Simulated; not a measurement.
# Geometry relaxation of In4SbAs3 (part 1 of 2)

In4SbAs3 (Cm, 8 atoms in the cell), computed with DFT, PBE, plane waves, PAW, no spin polarisation.

The structure was built on a prototype by a generator; it need not be a known phase. Figures and captions count atoms from 1; the log counts them from 0 in places.

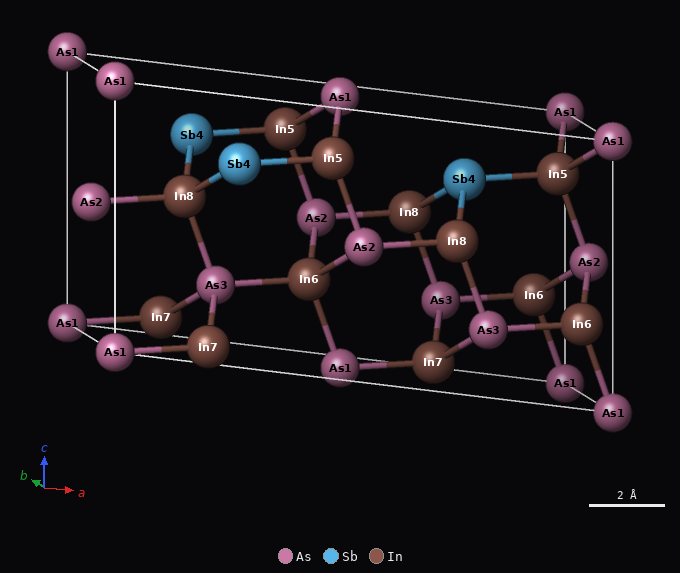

**Figure 1.** The structure as given in the input (ball-and-stick view of the cell 2 times as large as that of the calculation, set on its symmetry axes, seen slightly off an axis; atoms are numbered from 1 in the order of the input). An atom can appear more than once, as a periodic image. Near neighbours in the periodic cell (some may lie outside the picture): As has 4 In at 2.63 Å; Sb has 4 In at 2.63 Å; In has 3 As at 2.63 Å and 1 Sb at 2.63 Å; In has 4 As at 2.63 Å; In has 2 As at 2.63 Å and 2 Sb at 2.63 Å.

## Input
```yaml
crystal:
  lattice:
    - [7.1137465287, -2.1448752809, 0.0]
    - [7.1137465287, 2.1448752809, 0.0]
    - [-1.2934084598, 0.0, 7.3166231419]
  atoms:
    - { symbol: As, position: [0.0, 0.0, 0.0] }
    - { symbol: As, position: [0.5, 0.5, 0.5] }
    - { symbol: As, position: [0.75, 0.75, 0.25] }
    - { symbol: Sb, position: [0.25, 0.25, 0.75] }
    - { symbol: In, position: [0.4375, 0.4375, 0.8125] }
    - { symbol: In, position: [0.9375, 0.9375, 0.3125] }
    - { symbol: In, position: [0.1875, 0.1875, 0.0625] }
    - { symbol: In, position: [0.6875, 0.6875, 0.5625] }
kpoints:
  mp_grid: { grid: [6, 6, 4] }
hamiltonian:
  xc: pbe
scf:
  occupations: { method: fermi_dirac, width: 0.02 }
relax:
  f_tol: 0.005
  cell: {}
```

Command:
```bash
dft run input.yaml --threads 4 --pin off --max-ram 6451MiB --backend cpu --events-out ev --progress --plain --runs-dir out
```

## Output
```
Engine: dft, aarch64-unknown-linux-gnu
Pseudopotentials: kind: paw
Pseudopotential: As, paw, valence charge 15, recommended cutoff 420 eV (normal), As.paw
Pseudopotential: Sb, paw, valence charge 15, recommended cutoff 420 eV (normal), Sb.paw
Pseudopotential: In, paw, valence charge 13, recommended cutoff 420 eV (normal), In.paw
Functional definition: PBE
  parameter kappa = 0.804
  parameter beta = 0.06672455060314922
  exchange = pbe_x(kappa = kappa, mu = beta*pi^2/3)
  correlation = pbe_c(beta = beta)
Crystal: 8 atoms, lattice volume = 223.276 Å³
Basis set: ecut = 420 eV, 4363 PW (Γ), exchange–correlation on 100×100×100 points (8 copies of the dense FFT grid, shifted against one another)
Bands: 68, of which v1, the nominal top of the filled ones, is band 56 counted from 1 (55 counted from 0)
Symmetry: 2 space group operations
Space group: Cm (ITA 8), of the structure as read, at distance tolerance 6.1e-5 Å
k-points: 47 of 144 (time reversal used)
Non-local potential: As, projectors of the file, l = 0: 2, l = 1: 2, l = 2: 3, l = 3: 1
Non-local potential: Sb, projectors of the file, l = 0: 2, l = 1: 2, l = 2: 2, l = 3: 2
Non-local potential: In, projectors of the file, l = 0: 2, l = 1: 2, l = 2: 2, l = 3: 2
PAW form: soft (Blöchl's): semilocal exchange-correlation on the pseudo side does not see the compensation charge
PAW one-centre angular grid: As, 590 points (default); XC on 64 Gauss nodes
PAW one-centre angular grid: Sb, 590 points (default); XC on 64 Gauss nodes
PAW one-centre angular grid: In, 590 points (default); XC on 64 Gauss nodes
Initial density: superposition of atomic densities (neutral atoms: chi_scale 0, normalization atom), corrected by the library's trained network
Initial wavefunctions: pseudopotential atomic-orbital guess
Functional: x = pbe(κ = 0.804, μ = 0.2195149727645171), c = pbe(β = 0.06672455060314922)
SCF iter   1: F=—  HF=-43445.118290 eV  |F-HF|=—  |Δ(HF+E_count)|=         —  Δρ=2.20e-3  dr2=2.35e-2  ethr=1.77e-3  ⟨swp⟩=6.4  Hψ=13033  notcnv=0  defer=10
preconditioner: auto → Resta (q_TF=auto, 2.432 Å⁻¹)  ε∞=3.3  [insulator: Δε(μ)=0.749 eV  Ē_g=14.007 eV  σ=0.020 eV  W_gap=0.60  n_scr=54 (ndim 8)  ℏωp=21.1 eV  f_vac=0.093  D(μ)=0.48/eV (n_scr^D=0)  ε∞_Penn≈3.3]
SCF iter   2: F=—  HF=-43445.110396 eV  |F-HF|=—  |Δ(HF+E_count)|=   7.89e-3  Δρ=9.47e-4  dr2=4.13e-3  ethr=2.10e-5  ⟨swp⟩=2.0  Hψ=4966  notcnv=0  defer=285
SCF iter   3: F=—  HF=-43445.109810 eV  |F-HF|=—  |Δ(HF+E_count)|=   5.86e-4  Δρ=2.82e-4  dr2=3.36e-4  ethr=3.69e-6  ⟨swp⟩=2.0  Hψ=3908  notcnv=0  defer=285
SCF iter   4: F=—  HF=-43445.109947 eV  |F-HF|=—  |Δ(HF+E_count)|=   1.36e-4  Δρ=1.12e-4  dr2=5.10e-5  ethr=3.00e-7  ⟨swp⟩=2.0  Hψ=3662  notcnv=0  defer=285
SCF iter   5: F=—  HF=-43445.110003 eV  |F-HF|=—  |Δ(HF+E_count)|=   5.68e-5  Δρ=3.24e-5  dr2=3.90e-6  ethr=4.56e-8  ⟨swp⟩=2.0  Hψ=5544  notcnv=0  defer=285
SCF iter   6: F=—  HF=-43445.110006 eV  |F-HF|=—  |Δ(HF+E_count)|=   2.94e-6  Δρ=1.39e-5  dr2=5.56e-7  ethr=3.48e-9  ⟨swp⟩=2.0  Hψ=5544  notcnv=0  defer=285
SCF iter   7: F=-43445.110007 eV  HF=-43445.110007 eV  |F-HF|=9.66e-8  |Δ(HF+E_count)|=   9.32e-7  Δρ=4.45e-6  dr2=4.71e-8  ethr=8.93e-11  ⟨swp⟩=5.0  Hψ=11349  notcnv=0
SCF 1 converged in 7 iterations: F = -43445.110007 eV  dr2 = 4.71e-8
  greatest PAW one-centre occupation: 0.999 electrons in one spin orbital (limit 2), on the As atom at site 2 (counted from 0), in its partial waves of l = 2
relax step   1: F+E_penalty+E_count = -43445.11000743 eV  Δ(F+E_penalty+E_count) = +0.000e0 eV  max|allowed force component| = 1.389e0 eV/Å  Δτ_max = 0.0000 Å  P = +7.142 GPa  Ω = 223.276 Å³  (7 SCF iters, dr2 threshold 1.00e-7 eV, accepted)
Crystal: 8 atoms, lattice volume = 249.680 Å³
Basis set: ecut = 420 eV, 4903 PW (Γ), exchange–correlation on 100×100×100 points (8 copies of the dense FFT grid, shifted against one another)
Initial density: handed on by an earlier stage of this run
Initial wavefunctions: those handed on with the density
iter 1 solved again at ethr=1.72e-4 eV; its pass at ethr=3.10e-3 eV (dr2=1.93e-1 eV) is discarded
SCF iter   1: F=—  HF=-43445.853383 eV  |F-HF|=—  |Δ(HF+E_count)|=         —  Δρ=9.84e-3  dr2=1.93e-1  ethr=1.72e-4  ⟨swp⟩=2.4  Hψ=16725  notcnv=0
preconditioner: auto → Resta (q_TF=auto, 2.387 Å⁻¹)  ε∞=3.2  [insulator: Δε(μ)=0.060 eV  Ē_g=13.581 eV  σ=0.020 eV  W_gap=0.62  n_scr=58 (ndim 8)  ℏωp=19.9 eV  f_vac=0.133  D(μ)=0.30/eV (n_scr^D=0)  ε∞_Penn≈3.2]
SCF iter   2: F=—  HF=-43445.812616 eV  |F-HF|=—  |Δ(HF+E_count)|=   4.08e-2  Δρ=4.33e-3  dr2=3.47e-2  ethr=1.72e-4  ⟨swp⟩=3.3  Hψ=5571  notcnv=0
SCF iter   3: F=—  HF=-43445.813899 eV  |F-HF|=—  |Δ(HF+E_count)|=   1.28e-3  Δρ=1.36e-3  dr2=5.49e-3  ethr=3.10e-5  ⟨swp⟩=2.9  Hψ=5739  notcnv=0
SCF iter   4: F=—  HF=-43445.816418 eV  |F-HF|=—  |Δ(HF+E_count)|=   2.52e-3  Δρ=3.49e-4  dr2=7.27e-4  ethr=4.90e-6  ⟨swp⟩=2.0  Hψ=6398  notcnv=0  defer=7
SCF iter   5: F=—  HF=-43445.816079 eV  |F-HF|=—  |Δ(HF+E_count)|=   3.39e-4  Δρ=1.96e-4  dr2=1.21e-4  ethr=6.49e-7  ⟨swp⟩=2.0  Hψ=5822  notcnv=0  defer=7
SCF iter   6: F=—  HF=-43445.816297 eV  |F-HF|=—  |Δ(HF+E_count)|=   2.18e-4  Δρ=5.96e-5  dr2=1.38e-5  ethr=1.08e-7  ⟨swp⟩=2.1  Hψ=5799  notcnv=0  defer=7
SCF iter   7: F=—  HF=-43445.816320 eV  |F-HF|=—  |Δ(HF+E_count)|=   2.26e-5  Δρ=1.73e-5  dr2=1.81e-6  ethr=1.23e-8  ⟨swp⟩=2.0  Hψ=5823  notcnv=0  defer=7
SCF iter   8: F=-43445.816321 eV  HF=-43445.816321 eV  |F-HF|=7.39e-8  |Δ(HF+E_count)|=   1.36e-6  Δρ=6.79e-6  dr2=2.21e-7  ethr=7.14e-10  ⟨swp⟩=5.0  Hψ=11671  notcnv=0
SCF 2 converged in 8 iterations: F = -43445.816321 eV  dr2 = 2.21e-7
relax step   2: F+E_penalty+E_count = -43445.81632108 eV  Δ(F+E_penalty+E_count) = -7.063e-1 eV  max|allowed force component| = 5.065e-1 eV/Å  Δτ_max = 0.1950 Å  P = +0.074 GPa  Ω = 249.680 Å³  energy of the carried Pulay correction = -5.804e-3 eV  (8 SCF iters, dr2 threshold 8.00e-7 eV, accepted)
Crystal: 8 atoms, lattice volume = 252.034 Å³
Basis set: ecut = 420 eV, 4929 PW (Γ), exchange–correlation on 100×100×100 points (8 copies of the dense FFT grid, shifted against one another)
iter 1 solved again at ethr=2.27e-5 eV; its pass at ethr=3.10e-3 eV (dr2=2.55e-2 eV) is discarded
SCF iter   1: F=—  HF=-43445.867101 eV  |F-HF|=—  |Δ(HF+E_count)|=         —  Δρ=3.24e-3  dr2=2.55e-2  ethr=2.27e-5  ⟨swp⟩=2.6  Hψ=16559  notcnv=0
preconditioner: auto → Resta (q_TF=auto, 2.383 Å⁻¹)  ε∞=3.2  [insulator: Δε(μ)=0.064 eV  Ē_g=13.513 eV  σ=0.020 eV  W_gap=0.63  n_scr=58 (ndim 8)  ℏωp=19.8 eV  f_vac=0.117  D(μ)=0.30/eV (n_scr^D=0)  ε∞_Penn≈3.2]
SCF iter   2: F=—  HF=-43445.860073 eV  |F-HF|=—  |Δ(HF+E_count)|=   7.03e-3  Δρ=1.40e-3  dr2=4.25e-3  ethr=2.27e-5  ⟨swp⟩=3.2  Hψ=5150  notcnv=0
SCF iter   3: F=—  HF=-43445.859120 eV  |F-HF|=—  |Δ(HF+E_count)|=   9.53e-4  Δρ=4.12e-4  dr2=5.33e-4  ethr=3.79e-6  ⟨swp⟩=2.2  Hψ=4432  notcnv=0
SCF iter   4: F=—  HF=-43445.859102 eV  |F-HF|=—  |Δ(HF+E_count)|=   1.82e-5  Δρ=8.56e-5  dr2=4.27e-5  ethr=4.76e-7  ⟨swp⟩=2.0  Hψ=5605  notcnv=0
SCF iter   5: F=—  HF=-43445.859095 eV  |F-HF|=—  |Δ(HF+E_count)|=   7.01e-6  Δρ=4.63e-5  dr2=8.30e-6  ethr=3.81e-8  ⟨swp⟩=2.0  Hψ=5822  notcnv=0
SCF iter   6: F=—  HF=-43445.859100 eV  |F-HF|=—  |Δ(HF+E_count)|=   5.20e-6  Δρ=1.85e-5  dr2=1.40e-6  ethr=7.41e-9  ⟨swp⟩=2.0  Hψ=5822  notcnv=0
SCF iter   7: F=-43445.859102 eV  HF=-43445.859102 eV  |F-HF|=1.15e-7  |Δ(HF+E_count)|=   1.53e-6  Δρ=5.46e-6  dr2=1.41e-7  ethr=7.14e-10  ⟨swp⟩=4.2  Hψ=11294  notcnv=0
SCF 3 converged in 7 iterations: F = -43445.859102 eV  dr2 = 1.41e-7
  greatest PAW one-centre occupation: 0.999 electrons in one spin orbital (limit 2), on the As atom at site 1 (counted from 0), in its partial waves of l = 2
relax step   3: F+E_penalty+E_count = -43445.85910178 eV  Δ(F+E_penalty+E_count) = -4.278e-2 eV  max|allowed force component| = 6.617e-2 eV/Å  Δτ_max = 0.0713 Å  P = -0.334 GPa  Ω = 252.034 Å³  energy of the carried Pulay correction = -6.290e-3 eV  (7 SCF iters, dr2 threshold 8.00e-7 eV, accepted)
Crystal: 8 atoms, lattice volume = 250.472 Å³
Basis set: ecut = 420 eV, 4915 PW (Γ), exchange–correlation on 100×100×100 points (8 copies of the dense FFT grid, shifted against one another)
iter 1 solved again at ethr=9.56e-7 eV; its pass at ethr=3.10e-3 eV (dr2=1.07e-3 eV) is discarded
SCF iter   1: F=—  HF=-43445.863154 eV  |F-HF|=—  |Δ(HF+E_count)|=         —  Δρ=5.77e-4  dr2=9.67e-4  ethr=9.56e-7  ⟨swp⟩=3.1  Hψ=13603  notcnv=0
preconditioner: auto → Resta (q_TF=auto, 2.386 Å⁻¹)  ε∞=3.2  [insulator: Δε(μ)=0.067 eV  Ē_g=13.532 eV  σ=0.020 eV  W_gap=0.65  n_scr=58 (ndim 8)  ℏωp=19.9 eV  f_vac=0.113  D(μ)=0.30/eV (n_scr^D=0)  ε∞_Penn≈3.2]
SCF iter   2: F=—  HF=-43445.862928 eV  |F-HF|=—  |Δ(HF+E_count)|=   2.27e-4  Δρ=2.85e-4  dr2=2.16e-4  ethr=8.64e-7  ⟨swp⟩=2.0  Hψ=3518  notcnv=0
SCF iter   3: F=—  HF=-43445.862859 eV  |F-HF|=—  |Δ(HF+E_count)|=   6.86e-5  Δρ=7.04e-5  dr2=1.63e-5  ethr=1.93e-7  ⟨swp⟩=2.3  Hψ=4241  notcnv=0
SCF iter   4: F=—  HF=-43445.862861 eV  |F-HF|=—  |Δ(HF+E_count)|=   1.71e-6  Δρ=1.93e-5  dr2=1.67e-6  ethr=1.46e-8  ⟨swp⟩=2.0  Hψ=5769  notcnv=0
SCF iter   5: F=—  HF=-43445.862861 eV  |F-HF|=—  |Δ(HF+E_count)|=   4.19e-7  Δρ=9.13e-6  dr2=3.78e-7  ethr=3.07e-10  ⟨swp⟩=5.0  Hψ=13443  notcnv=0
SCF iter   6: F=-43445.862862 eV  HF=-43445.862862 eV  |F-HF|=6.30e-8  |Δ(HF+E_count)|=   3.03e-7  Δρ=3.62e-6  dr2=5.96e-8  ethr=3.07e-10  ⟨swp⟩=4.4  Hψ=11327  notcnv=0
SCF 4 converged in 6 iterations: F = -43445.862862 eV  dr2 = 5.96e-8
relax step   4: F+E_penalty+E_count = -43445.86286165 eV  Δ(F+E_penalty+E_count) = -3.760e-3 eV  max|allowed force component| = 1.145e-2 eV/Å  Δτ_max = 0.0131 Å  P = -0.071 GPa  Ω = 250.472 Å³  energy of the carried Pulay correction = -5.968e-3 eV  (6 SCF iters, dr2 threshold 3.44e-7 eV, accepted)
Crystal: 8 atoms, lattice volume = 250.093 Å³
iter 1 solved again at ethr=1.87e-8 eV; its pass at ethr=3.10e-3 eV (dr2=2.10e-5 eV) is discarded
SCF iter   1: F=—  HF=-43445.863099 eV  |F-HF|=—  |Δ(HF+E_count)|=         —  Δρ=7.97e-5  dr2=1.61e-5  ethr=1.87e-8  ⟨swp⟩=3.1  Hψ=14116  notcnv=0
preconditioner: auto → Resta (q_TF=auto, 2.386 Å⁻¹)  ε∞=3.2  [insulator: Δε(μ)=0.066 eV  Ē_g=13.538 eV  σ=0.020 eV  W_gap=0.65  n_scr=58 (ndim 8)  ℏωp=19.9 eV  f_vac=0.113  D(μ)=0.29/eV (n_scr^D=0)  ε∞_Penn≈3.2]
SCF iter   2: F=—  HF=-43445.863069 eV  |F-HF|=—  |Δ(HF+E_count)|=   2.99e-5  Δρ=4.10e-5  dr2=4.34e-6  ethr=1.44e-8  ⟨swp⟩=2.5  Hψ=4869  notcnv=0
SCF iter   3: F=—  HF=-43445.863069 eV  |F-HF|=—  |Δ(HF+E_count)|=   8.23e-8  Δρ=9.31e-6  dr2=3.76e-7  ethr=3.87e-9  ⟨swp⟩=2.0  Hψ=5687  notcnv=0
SCF iter   4: F=—  HF=-43445.863070 eV  |F-HF|=—  |Δ(HF+E_count)|=   1.41e-7  Δρ=3.31e-6  dr2=4.75e-8  ethr=3.36e-10  ⟨swp⟩=2.0  Hψ=5829  notcnv=0
SCF iter   5: F=-43445.863070 eV  HF=-43445.863070 eV  |F-HF|=1.32e-8  |Δ(HF+E_count)|=   3.74e-8  Δρ=1.60e-6  dr2=9.99e-9  ethr=1.72e-11  ⟨swp⟩=4.8  Hψ=11410  notcnv=0
SCF 5 converged in 5 iterations: F = -43445.863070 eV  dr2 = 9.99e-9
relax step   5: F+E_penalty+E_count = -43445.86306962 eV  Δ(F+E_penalty+E_count) = -2.080e-4 eV  max|allowed force component| = 2.536e-3 eV/Å  Δτ_max = 0.0014 Å  P = -0.003 GPa  Ω = 250.093 Å³  energy of the carried Pulay correction = -5.889e-3 eV  (5 SCF iters, dr2 threshold 1.92e-8 eV, accepted)
Basis set: ecut = 420 eV, 4915 PW (Γ), exchange–correlation on 108×108×108 points (8 copies of the dense FFT grid, shifted against one another)
Initial wavefunctions: pseudopotential atomic-orbital guess (no wavefunctions were taken with the density)
iter 1 solved again at ethr=3.37e-7 eV; its pass at ethr=3.10e-3 eV (dr2=3.77e-4 eV) is discarded
SCF iter   1: F=—  HF=-43445.868223 eV  |F-HF|=—  |Δ(HF+E_count)|=         —  Δρ=1.50e-4  dr2=1.03e-5  ethr=3.37e-7  ⟨swp⟩=3.1  Hψ=20918  notcnv=0
preconditioner: auto → Resta (q_TF=auto, 2.386 Å⁻¹)  ε∞=3.2  [insulator: Δε(μ)=0.066 eV  Ē_g=13.538 eV  σ=0.020 eV  W_gap=0.65  n_scr=58 (ndim 8)  ℏωp=19.9 eV  f_vac=0.114  D(μ)=0.29/eV (n_scr^D=0)  ε∞_Penn≈3.2]
SCF iter   2: F=—  HF=-43445.868301 eV  |F-HF|=—  |Δ(HF+E_count)|=   7.81e-5  Δρ=7.12e-5  dr2=2.21e-6  ethr=9.16e-9  ⟨swp⟩=2.1  Hψ=5152  notcnv=0
SCF iter   3: F=—  HF=-43445.868304 eV  |F-HF|=—  |Δ(HF+E_count)|=   3.11e-6  Δρ=1.95e-5  dr2=2.26e-7  ethr=1.97e-9  ⟨swp⟩=2.0  Hψ=4887  notcnv=0
SCF iter   4: F=—  HF=-43445.868306 eV  |F-HF|=—  |Δ(HF+E_count)|=   1.90e-6  Δρ=2.02e-6  dr2=1.44e-8  ethr=2.02e-10  ⟨swp⟩=2.0  Hψ=5829  notcnv=0
SCF iter   5: F=—  HF=-43445.868306 eV  |F-HF|=—  |Δ(HF+E_count)|=   1.39e-8  Δρ=6.27e-7  dr2=5.79e-10  ethr=1.28e-11  ⟨swp⟩=2.0  Hψ=5829  notcnv=0
SCF iter   6: F=-43445.868306 eV  HF=-43445.868306 eV  |F-HF|=2.18e-11  |Δ(HF+E_count)|=   3.94e-9  Δρ=9.90e-8  dr2=3.97e-11  ethr=1.00e-12  ⟨swp⟩=5.0  Hψ=11618  notcnv=0
SCF 6 converged in 6 iterations: F = -43445.868306 eV  dr2 = 3.97e-11
relax step   6: F+E_penalty+E_count = -43445.86830599 eV  Δ(F+E_penalty+E_count) = -5.236e-3 eV  max|allowed force component| = 2.593e-3 eV/Å  Δτ_max = 0.0000 Å  P = -0.010 GPa  Ω = 250.093 Å³  stress off target by 1.53e-2 GPa  SCF on the basis re-selected at this cell (its energy is not comparable with the rows above)  (6 SCF iters)
```

The PBE relaxation behind this (8 atoms in its input) needed 79 s of wall time on 4 threads of Arm Neoverse V2, with a peak memory of 1.1 GiB. The host was shared, and the program was a development build.
